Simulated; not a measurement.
**SnO: density, localisation and related maps**

```
Sn O
1.0
     3.42327    0.00000    0.00000
    -1.71164    2.96464    0.00000
     0.00000    0.00000    6.41796
Sn O
2 2
Direct
  0.00000 0.00000 0.00000
  0.00000 0.00000 0.50000
  0.33333 0.66667 0.25000
  0.66667 0.33333 0.75000
```

Space group P6₃/mmc; started from the NiAs prototype, which need not be the ambient phase; computed pressure about 3 GPa in this cell.

Computed with DFT, PBE, plane waves, PAW.

The density is the valence pseudo-density of a PAW calculation; it isn't the true density close to the nuclei.

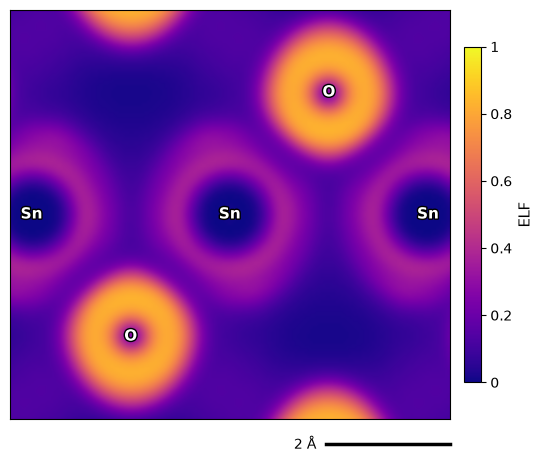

Figure 1. ELF on the (110) plane of the conventional cell.

Interpret the plot.

Answer. The plane passes through Sn and O nuclei.
Sn–O (2.55 Å): the ELF is about 0.20 at the midpoint; no shared electron pair shows on this line.

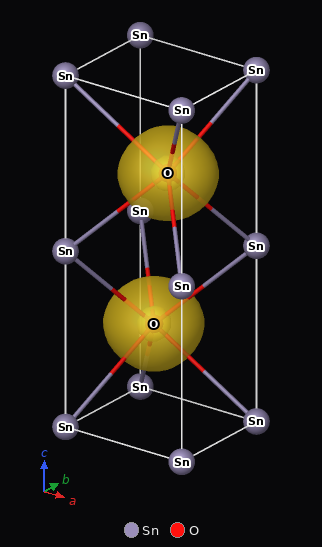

Figure 2. Isosurface of the ELF at 0.65 (yellow), seen slightly off an axis. Core shells and regions of very low density are left out. Sticks mark near contacts.

Where are the electrons localised?

Answer. The ELF exceeds this value in two regions wrapped around O (the valence shell of each), counted in one cell of 4 atoms. Regions shared between cells count once.

Time and hardware: the PBE band structure behind this (4 atoms in its input) took 8.1 s (wall time) on 2 threads of AMD EPYC 7R43 (Zen 3). The command was `dft run input.yaml --threads 2 --pin off --max-ram 2211MiB --backend cpu --events-out ev --progress --plain --runs-dir out`. The host was shared with other jobs. The program was a development build.
